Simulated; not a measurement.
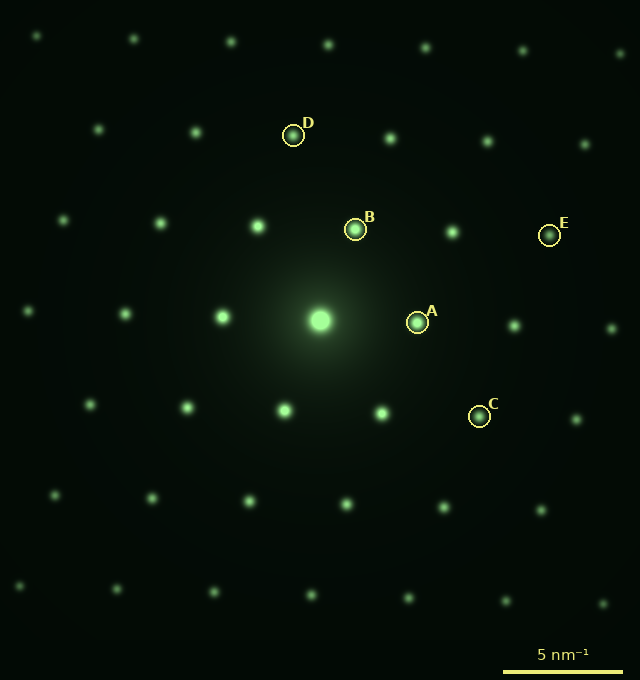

The pattern is a kinematic simulation for 200 kV electrons (no multiple scattering; isotropic B = 0.5 Å²). The zone axis points towards the electron source and the pattern is seen from the source side.

The sample is Ta, space group Fm-3m (No. 225), a = 4.22 Å. Structure: the input geometry of an electronic-structure calculation (not necessarily at equilibrium); the starting structure was generated, so it need not be a known form of this composition.

Spot A is indexed -1 1 -1 and spot B -1 1 1.

Q: What are the indices of the remaining marked spots?

A: C = 2A − B = -1 1 -3 (d = 1.272 Å). D = −A + 2B = -1 1 3 (d = 1.272 Å). E = 2A + B = -3 3 -1 (d = 0.968 Å).

Q: Find the zone axis.

A: The cross product of A and B is parallel to [110]; every spot obeys hu + kv + lw = 0.

Q: What are the spacings of A and B and the angle between them?

A: d(A) = 2.436 Å, d(B) = 2.436 Å, and the angle is 70.5°.

Run time: the HSE06 single point behind this needed 86 s of wall time on 4 threads (processor not recorded). The program was a development build.
